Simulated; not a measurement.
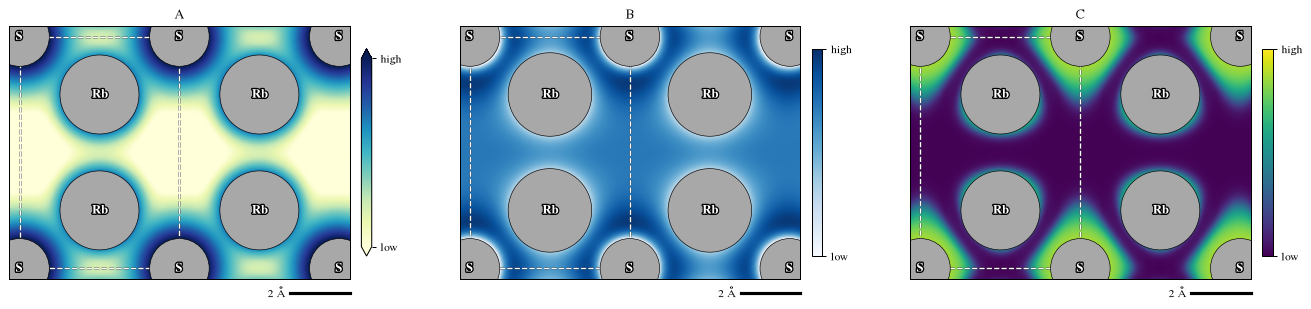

Rb2S: 3 fields on the (100) plane of the conventional cell, with unlabelled colour scales. Grey discs cover the atomic cores.

Space group I4/mmm; started from the antifluorite prototype, which need not be the ambient phase; changed on purpose from its base cell (biaxial xy strain -2.5%).

Method: DFT, r2SCAN, plane waves, PAW.

The panels show electron localisation function, electrostatic potential energy of an electron and valence pseudo-density in some order. Assign them.

Panel A: valence pseudo-density. Panel B: electrostatic potential energy of an electron (low next to the atoms, rising into the space between them). Panel C: electron localisation function. From the grid: Rb–S (3.31 Å): the density is about 0.1 e/Å³ at the midpoint; the ELF peaks at about 0.85 in the valence shell of S, 0.9 Å from its nucleus, and drops to about 0.05 between the two atoms (a closed-shell, largely ionic contact).

Cost: the r2SCAN single point behind this (3 atoms in its input) took 5.7 s on 4 threads of Arm Neoverse N1. The command was `dft run input.yaml --threads 4 --pin off --max-ram 3686MiB --backend cpu --events-out ev --progress --plain --runs-dir out`. The host was shared, and the program was a development build.
